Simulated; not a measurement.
**Run report: AlIn$_{2}$N$_{3}$, band-structure calculation**

The run: band-structure calculation of AlIn$_{2}$N$_{3}$ (P3m1, 6 atoms in the cell). Method and program: DFT, r2SCAN+rVV10, plane waves, PAW, no spin polarisation.

The structure was built on a prototype by a generator; it need not be a known phase. The geometry comes from this level: r2scan-rvv10. Figures and captions count atoms from 1; the log counts them from 0 in places.

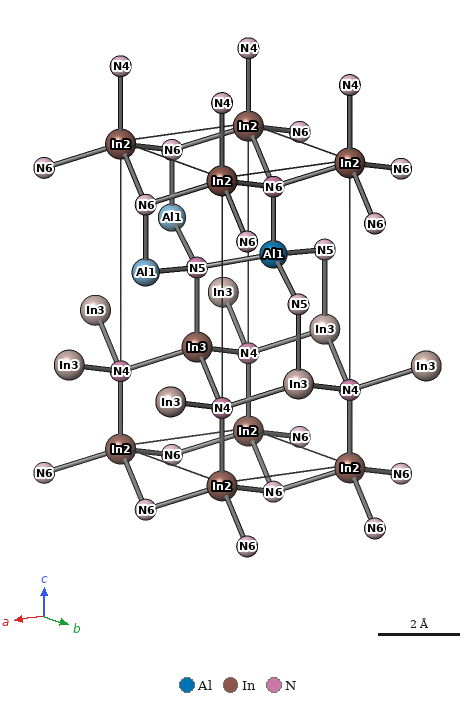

Figure 1. The input geometry (ball-and-stick view of the cell of the calculation, seen at an oblique angle; neighbours outside the cell are drawn fainter; atoms are numbered from 1 in the order of the input). An atom can appear more than once, as a periodic image.

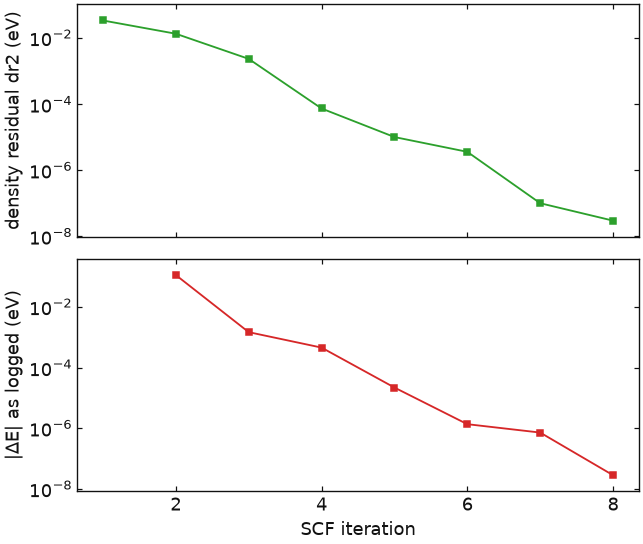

Figure 2. Convergence of the self-consistent field: density residual dr2 and size of the energy change against the SCF iteration. The residual falls at every step.

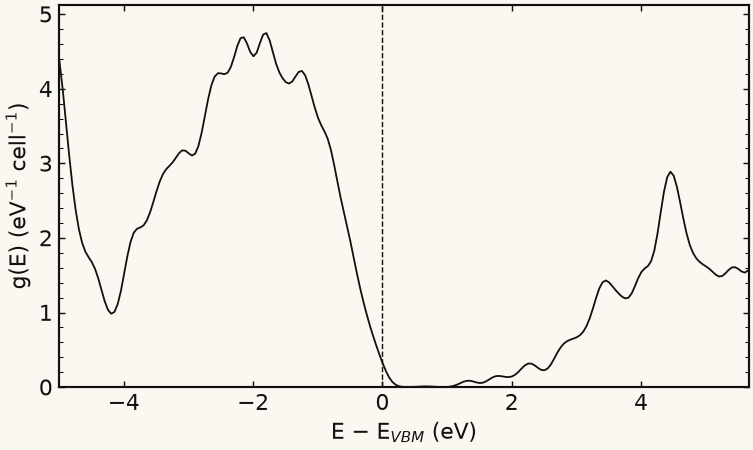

Figure 3. Density of states (the curve is built from the levels of the k mesh with Gaussians 0.3 eV wide, which also blur the band edges), with energies from the valence-band top. There is a gap of 0.66 eV on the k-point mesh. Small ripples come from the finite k-point mesh.

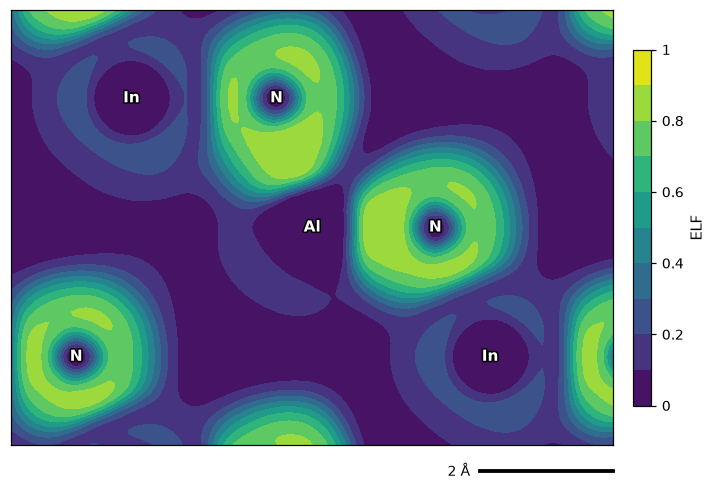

Figure 4. Electron localisation function on the (110) plane of the conventional cell. Atoms in the plane: Al, In and N. In–N (2.11 Å): the ELF is about 0.25 at the midpoint. Al–N (2.02 Å): the ELF peaks at about 0.90 between the atoms, which marks a polar covalent bond. In–N (2.18 Å): the ELF is about 0.25 at the midpoint. The plotted fields are those of the smooth pseudo-waves, so they aren't physical inside the PAW spheres.

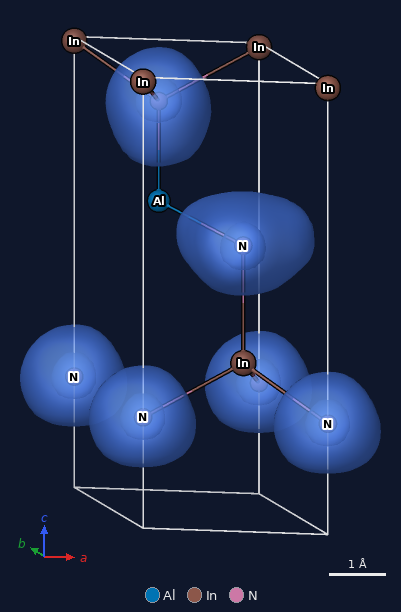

Figure 5. Isosurface of the electron localisation function at 0.65 (blue), seen slightly off an axis. Only the valence region is drawn (cores and ρ < 0.01 e/Å³ removed). Sticks mark near contacts. The outline is the cell set on symmetry axes. Profiles from the grid: Al–N (1.86 Å): the ELF peaks at about 0.90 between the atoms (a polar covalent bond). In–N (2.11 Å): the ELF is about 0.25 at the midpoint.

These pictures come from the run below.

### The input
```yaml
crystal:
  lattice:
    - [3.3701302161, 0.0, 0.0]
    - [-1.685065108, 2.9186183812, 0.0]
    - [0.0, 0.0, 8.3686054571]
  atoms:
    - { symbol: Al, position: [0.3333333333, 0.6666666667, 0.6701425418] }
    - { symbol: In, position: [0.0, 0.0, 0.9906507431] }
    - { symbol: In, position: [0.6666666667, 0.3333333333, 0.3454073115] }
    - { symbol: "N", position: [0.0, 0.0, 0.2458014182] }
    - { symbol: "N", position: [0.6666666667, 0.3333333333, 0.6061242061] }
    - { symbol: "N", position: [0.3333333333, 0.6666666667, 0.8918737791] }
kpoints:
  mp_grid: { grid: [12, 12, 4] }
  band_path:
    path:
      - [0.0, 0.0, 0.0]
      - [0.5, 0.0, 0.0]
      - [0.3333333333, 0.3333333333, 0.0]
      - [0.0, 0.0, 0.5]
      - [0.5, 0.0, 0.5]
      - [0.3333333333, 0.3333333333, 0.5]
    npoints: 1
hamiltonian:
  xc: r2scan
  dispersion: rvv10
scf:
  occupations: { method: fermi_dirac, width: 0.03 }
  n_extra_bands: 5
output:
  forces: true
  stress: true
  eigenvalues: true
  write_density: true
  write_potential: true
  elf: true
  volumetric_format: npy
```

Launched with:
```bash
dft run input.yaml --threads 2 --pin off --max-ram 2211MiB --backend cpu --events-out ev --progress --plain --runs-dir out
```

### Output
```
scf.n_extra_bands = 5 over 22 filled bands (N_el = 44.0): the run solves 27 bands
Engine: dft, x86_64-unknown-linux-gnu
Pseudopotentials: kind: paw
Pseudopotential: Al, paw, valence charge 3, recommended cutoff 500 eV (meta_gga), Al.paw
Pseudopotential: In, paw, valence charge 13, recommended cutoff 500 eV (meta_gga), In.paw
Pseudopotential: N, paw, valence charge 5, recommended cutoff 500 eV (meta_gga), N.paw
Functional definition: r2SCAN+rVV10
  parameter k0 = 0.174
  parameter k1 = 0.065
  parameter a1 = 4.9479
  exchange = r2scan_x(k0 = k0, k1 = k1, a1 = a1)
  correlation = r2scan_c + rvv10(11.95, 0.0093)
Crystal: 6 atoms, lattice volume = 82.315 Å³
Basis set: ecut = 500 eV, 2095 PW (Γ), exchange–correlation on 120×120×288 points (64 copies of the dense FFT grid, shifted against one another)
Bands: 27, of which v1, the nominal top of the filled ones, is band 22 counted from 1 (21 counted from 0)
Symmetry: 6 space group operations
Space group: P3m1 (ITA 156), of the structure as read, at distance tolerance 4.4e-5 Å
k-points: 69 of 576 (time reversal used)
Non-local potential: Al, projectors of the file, l = 0: 2, l = 1: 2, l = 2: 1
Non-local potential: In, projectors of the file, l = 0: 2, l = 1: 2, l = 2: 2, l = 3: 2
Non-local potential: N, projectors of the file, l = 0: 2, l = 1: 2, l = 2: 1
PAW form: soft (Blöchl's): semilocal exchange-correlation on the pseudo side does not see the compensation charge
rVV10 density: all electrons in the spheres
PAW frozen core: Al, regenerated for the run's functional (the file was generated under x = pbe(κ = 0.804, μ = 0.2195149727645171), c = pbe(β = 0.06672455060314922))
PAW frozen core: In, regenerated for the run's functional (the file was generated under x = pbe(κ = 0.804, μ = 0.2195149727645171), c = pbe(β = 0.06672455060314922))
PAW frozen core: N, regenerated for the run's functional (the file was generated under x = pbe(κ = 0.804, μ = 0.2195149727645171), c = pbe(β = 0.06672455060314922))
PAW one-centre angular grid: Al, 302 points (default); XC on 160 Gauss nodes
PAW one-centre angular grid: In, 590 points (default); XC on 289 of its mesh's 2783 points in the sphere
PAW one-centre angular grid: N, 302 points (default); XC on 160 Gauss nodes
Initial density: superposition of atomic densities (neutral atoms: chi_scale 0, normalization atom), corrected by the library's trained network
Initial wavefunctions: pseudopotential atomic-orbital guess
Functional: x = r2scan, c = r2scan + rvv10(b = 11.95, C = 0.0093); τ floored in thin density (d = 2e-4 eV/Å³)
SCF iter   1: F=—  HF=-12916.517430 eV  |F-HF|=—  |Δ(HF+E_count)|=         —  Δρ=8.11e-3  dr2=3.37e-2  dr2_τ=2.64e-1  ethr=1.77e-3  ⟨swp⟩=6.5  Hψ=8746  notcnv=0
preconditioner: auto → Resta (q_TF=auto, 2.458 Å⁻¹)  ε∞=4.2  [insulator: Δε(μ)=0.674 eV  Ē_g=15.086 eV  σ=0.030 eV  W_gap=1.00  n_scr=24 (ndim 8)  ℏωp=27.1 eV  f_vac=0.000  D(μ)=0.00/eV (n_scr^D=0)  ε∞_Penn≈4.2]
SCF iter   2: F=—  HF=-12916.630302 eV  |F-HF|=—  |Δ(HF+E_count)|=   1.13e-1  Δρ=4.65e-3  dr2=1.34e-2  dr2_τ=5.32e-4  ethr=7.66e-5  ⟨swp⟩=3.0  Hψ=4479  notcnv=0  defer=68
SCF iter   3: F=—  HF=-12916.628826 eV  |F-HF|=—  |Δ(HF+E_count)|=   1.48e-3  Δρ=2.08e-3  dr2=2.33e-3  dr2_τ=5.77e-4  ethr=3.05e-5  ⟨swp⟩=2.2  Hψ=3155  notcnv=0  defer=68
SCF iter   4: F=—  HF=-12916.628368 eV  |F-HF|=—  |Δ(HF+E_count)|=   4.58e-4  Δρ=3.39e-4  dr2=7.37e-5  dr2_τ=9.71e-6  ethr=5.29e-6  ⟨swp⟩=2.0  Hψ=2418  notcnv=0  defer=68
SCF iter   5: F=—  HF=-12916.628390 eV  |F-HF|=—  |Δ(HF+E_count)|=   2.21e-5  Δρ=1.00e-4  dr2=1.01e-5  dr2_τ=3.87e-7  ethr=1.67e-7  ⟨swp⟩=2.0  Hψ=2424  notcnv=0  defer=68
SCF iter   6: F=—  HF=-12916.628392 eV  |F-HF|=—  |Δ(HF+E_count)|=   1.37e-6  Δρ=6.33e-5  dr2=3.61e-6  dr2_τ=5.29e-7  ethr=2.30e-8  ⟨swp⟩=2.7  Hψ=3283  notcnv=0  defer=68
SCF iter   7: F=—  HF=-12916.628391 eV  |F-HF|=—  |Δ(HF+E_count)|=   7.25e-7  Δρ=1.15e-5  dr2=1.01e-7  dr2_τ=8.65e-9  ethr=2.27e-10  ⟨swp⟩=12.2  Hψ=14309  notcnv=0
SCF iter   8: F=-12916.628391 eV  HF=-12916.628391 eV  |F-HF|=1.83e-8  |Δ(HF+E_count)|=   2.85e-8  Δρ=5.70e-6  dr2=3.00e-8  dr2_τ=3.61e-9  ethr=2.27e-10  ⟨swp⟩=8.1  Hψ=10959  notcnv=0
SCF 1 converged in 8 iterations: F = -12916.628391 eV  dr2 = 3.00e-8
  greatest PAW one-centre occupation: 0.984 electrons in one spin orbital (limit 2), on the In atom at site 1 (counted from 0), in its partial waves of l = 2
NSCF: frozen V_eff on 6 k-points
SCF converged after 8 iterations
Free energy (F): -12916.628391 eV
Harris-Foulkes:  -12916.628391 eV  (|F-HF|=1.83e-8)
Internal energy: -12916.628391 eV  (E = F + TS)
E sigma→0 (E₀):  -12916.628391 eV
Entropy (-TS):   -0.000000 eV (-0.000 meV/atom)
Fermi energy:    9.408772 eV
--- Per-component energies (eV) ---
  E_band       = -12.035528
  E_kinetic    = 907.045806
  E_local      = -3155.949796  (includes V_loc(G=0)·N_el)
  E_nonlocal   = 884.155590
  E_hartree    = 1258.411889
  E_xc         = -612.560871
  E_vxc        = -497.133555  (∫ρ·V_xc dr)
  E_paw        = -9234.932004  (= ΣΔE_a)
  E_vpaw       = -697.457960  (= ΣTr[D̂ρ^β])
  E_aug_tail   = 0.000053  (compensation charges beyond the density's cutoff)
  E_vtau       = 30.477490  (kinetic-family band-sum trace: ∫τ·v_τ [+ j·A + Jᵃ·Aᵃ] dr)
  E_ewald      = -2964.581348
  E_core_change = 1.782290  (= ΣΔE_core)
  E_smearing   = -0.000000  (= −TS)
  E_closure    = -0.000000  (closes the sum)
  Σ components = -12916.628391   (vs F -12916.628391, Δ=0.00e0)
--- Forces (eV/Å), atoms counted from 1 ---
  atom   1  Al    -0.00000000    -0.00000000     0.00313374
  atom   2  In     0.00000000    -0.00000000     0.00771123
  atom   3  In     0.00000000    -0.00000000     0.00656181
  atom   4  N     -0.00000000     0.00000000    -0.00691826
  atom   5  N      0.00000000     0.00000000    -0.00625782
  atom   6  N      0.00000000     0.00000000    -0.00416226
  max |Σ_I F_I| component: 6.84e-5 eV/Å
--- Stress (GPa, compression-positive) ---
        0.020460      -0.000000       0.000000
        0.000000       0.020460       0.000000
        0.000000       0.000000      -0.013923
  P = ⅓ Tr σ = 0.0090 GPa (0.090 kbar)
--- Band table (eV; the first three rows and the last of 69) ---
  k-point 0: bands = ["-6.7983", "-6.6851", "-6.0390", "-4.8775", "-4.8775", "-4.7484", "-4.7484", "-4.4555", "-4.4555", "-4.3332", "-4.3301", "-4.3301", "-3.7917", "3.5832", "4.2846", "7.4922", "7.4922", "8.5567", "8.5567", "8.5789", "9.0538", "9.0538", "9.7170", "13.0312", "13.2677", "16.3831", "17.4043"]
  k-point 1: bands = ["-6.7782", "-6.6908", "-6.0387", "-4.8776", "-4.8776", "-4.7484", "-4.7484", "-4.5326", "-4.4554", "-4.4554", "-4.3302", "-4.3302", "-3.5616", "2.9802", "5.1420", "7.4854", "7.4854", "7.8381", "8.5952", "8.5952", "9.0198", "9.0198", "10.4039", "12.4281", "13.6021", "16.4163", "17.5036"]
  k-point 2: bands = ["-6.7531", "-6.7009", "-6.0384", "-4.8776", "-4.8776", "-4.7484", "-4.7484", "-4.6671", "-4.4553", "-4.4553", "-4.3303", "-4.3303", "-3.3951", "2.6491", "5.9844", "7.0324", "7.4788", "7.4788", "8.6406", "8.6406", "8.9787", "8.9787", "11.1505", "11.7679", "13.7398", "16.4469", "17.6296"]
  k-point 68: bands = ["-6.7662", "-6.5799", "-5.5801", "-4.7492", "-4.6044", "-4.5940", "-4.5209", "-4.4371", "-4.4008", "-4.3940", "-3.7747", "-2.4822", "-2.2225", "3.7009", "3.7945", "3.9581", "5.4689", "5.8392", "5.9062", "6.6229", "6.7192", "7.0105", "14.1755", "14.9893", "15.3476", "15.5508", "15.8881"]
```

### File bands.tsv
```
# k_distance	band_0	band_1	band_2	band_3	band_4	band_5	band_6	band_7	band_8	band_9	band_10	band_11	band_12	band_13	band_14	band_15	band_16	band_17	band_18	band_19	band_20	band_21	band_22	band_23	band_24	band_25	band_26
# fermi_ev = 9.408772
# lock_threshold_ev = 1e-6
# [0, 0, 0] at k_distance = 0.000000
# [0.5, 0, 0] at k_distance = 1.076397
# [0.3333333333, 0.3333333333, 0] at k_distance = 1.697855
# [0, 0, 0.5] at k_distance = 2.996227
# [0.5, 0, 0.5] at k_distance = 4.072624
# [0.3333333333, 0.3333333333, 0.5] at k_distance = 4.694082
# levels_relative_to = fermi_ev
# free_energy_ev = -12916.628391
# largest_residual_norms_ev = 4.459e-4 4.160e-4 2.662e-4 1.277e-3 1.344e-3 2.003e-4 2.102e-4 1.226e-3 2.170e-4 1.446e-3 3.420e-4 1.319e-3 4.360e-4 1.222e-3 9.782e-4 7.874e-4 1.032e-3 1.100e-3 9.876e-4 1.672e-3 1.175e-3 1.666e-3 7.416e-4 7.962e-4 8.870e-4 1.645e-3 1.512e-3
0.000000	-16.207117	-16.093862	-15.447777	-14.286321	-14.286321	-14.157164	-14.157164	-13.864302	-13.864302	-13.741982	-13.738824	-13.738824	-13.200461	-5.825610	-5.124149	-1.916594	-1.916594	-0.852119	-0.852119	-0.829834	-0.354952	-0.354952	0.308184	3.622421	3.858947	6.974350	7.995573
1.076397	-16.192234	-16.014857	-15.056936	-14.154818	-14.081450	-14.063915	-13.889874	-13.821665	-13.763306	-13.644711	-13.227302	-12.272362	-11.974728	-6.107412	-6.006301	-5.646730	-3.086359	-2.989950	-2.650282	-2.436898	-1.824767	-1.536635	2.660470	4.544300	5.200819	5.954162	6.386945
1.697855	-16.174858	-15.988948	-14.984172	-14.158340	-14.029337	-14.000378	-13.929720	-13.849648	-13.807223	-13.800178	-13.174460	-11.895246	-11.629485	-5.566779	-5.405558	-5.292867	-4.391106	-4.222132	-4.043441	-2.326611	-2.273007	-1.804319	4.490635	4.859607	5.137138	6.543160	6.830307
2.996227	-16.161871	-16.109717	-15.447126	-14.286382	-14.286382	-14.157147	-14.157147	-14.075863	-13.864044	-13.864044	-13.739044	-13.739044	-12.803889	-6.759667	-3.424325	-2.376345	-1.929974	-1.929974	-0.768132	-0.768132	-0.430098	-0.430098	1.741767	2.359146	4.330980	7.038082	8.220853
4.072624	-16.192513	-16.017843	-15.049421	-14.161600	-14.080262	-14.050029	-13.891036	-13.820861	-13.763370	-13.644817	-13.245898	-12.251653	-11.995774	-6.561596	-5.384912	-5.348109	-3.672449	-3.398513	-2.846500	-2.251450	-1.539663	-1.239454	3.515326	3.669853	4.196108	6.705426	6.818066
4.694082	-16.174971	-15.988721	-14.988868	-14.157955	-14.013150	-14.002795	-13.929716	-13.845901	-13.809598	-13.802808	-13.183518	-11.890932	-11.631290	-5.707824	-5.614318	-5.450684	-3.939855	-3.569561	-3.502563	-2.785862	-2.689535	-2.398267	4.766744	5.580561	5.938872	6.142042	6.479350
```

### File rho_z.tsv
```
# z_ang	rho[e/angstrom^3]
# format = dft-planar-average/11
# lattice	3.370130216	-0.000000000	0.000000000
# lattice	-1.685065108	2.918618381	0.000000000
# lattice	0.000000000	0.000000000	8.368605457
# sites	6
# site	13	0.000000000	1.945745587	5.608158532
# site	49	0.000000000	0.000000000	8.290365215
# site	49	1.685065108	0.972872794	2.890577512
# site	7	0.000000000	0.000000000	2.057015090
# site	7	1.685065108	0.972872794	5.072414339
# site	7	0.000000000	1.945745587	7.463739775
0.000000	1.235493e0
0.116231	1.086591e0
0.232461	8.790013e-1
0.348692	6.575763e-1
0.464923	4.605510e-1
0.581153	3.106518e-1
0.697384	2.134749e-1
0.813614	1.610033e-1
0.929845	1.396898e-1
1.046076	1.387763e-1
1.162306	1.535696e-1
1.278537	1.836988e-1
1.394768	2.308016e-1
1.510998	2.973610e-1
1.627229	3.822801e-1
1.743459	4.756049e-1
1.859690	5.633882e-1
1.975921	6.390520e-1
2.092151	7.066000e-1
2.208382	7.753032e-1
2.324613	8.554285e-1
2.440843	9.555782e-1
2.557074	1.075863e0
2.673305	1.196816e0
2.789535	1.277516e0
2.905766	1.275946e0
3.021996	1.176035e0
3.138227	9.964806e-1
3.254458	7.784954e-1
3.370688	5.655779e-1
3.486919	3.893031e-1
3.603150	2.642422e-1
3.719380	1.888425e-1
3.835611	1.513905e-1
3.951841	1.388355e-1
4.068072	1.430505e-1
4.184303	1.612579e-1
4.300533	1.938043e-1
4.416764	2.425980e-1
4.532995	3.097180e-1
4.649225	3.925788e-1
4.765456	4.787773e-1
4.881687	5.515674e-1
4.997917	5.997741e-1
5.114148	6.172211e-1
5.230378	5.981591e-1
5.346609	5.413236e-1
5.462840	4.569141e-1
5.579070	3.646649e-1
5.695301	2.825771e-1
5.811532	2.184260e-1
5.927762	1.726775e-1
6.043993	1.440555e-1
6.160223	1.304667e-1
6.276454	1.291983e-1
6.392685	1.378645e-1
6.508915	1.554566e-1
6.625146	1.832357e-1
6.741377	2.240340e-1
6.857607	2.811883e-1
6.973838	3.566073e-1
7.090069	4.450265e-1
7.206299	5.323648e-1
7.322530	6.069951e-1
7.438760	6.716287e-1
7.554991	7.384134e-1
7.671222	8.165854e-1
7.787452	9.111566e-1
7.903683	1.024987e0
8.019914	1.149514e0
8.136144	1.253512e0
8.252375	1.292273e0
```

### Summary

```json
{"quantity": "outcome", "value": "converged"}
{"quantity": "space group (tolerance 0.01 Å)", "value": "P3m1 (156)"}
{"quantity": "electrons treated", "value": "44"}
{"quantity": "free energy", "value": "−12916.6284 eV"}
{"quantity": "Fermi energy", "value": "9.409 eV"}
{"quantity": "band gap", "value": "0.66 eV"}
{"quantity": "pressure", "value": "0.01 GPa"}
{"quantity": "largest force (length of the vector)", "value": "0.008 eV/Å"}
{"quantity": "hardware", "value": "2 threads of Intel Xeon (Sapphire Rapids), 32 GiB of memory available, shared host"}
{"quantity": "wall time", "value": "19 s (CPU time 38 s)"}
{"quantity": "peak memory", "value": "0.72 GiB"}
```
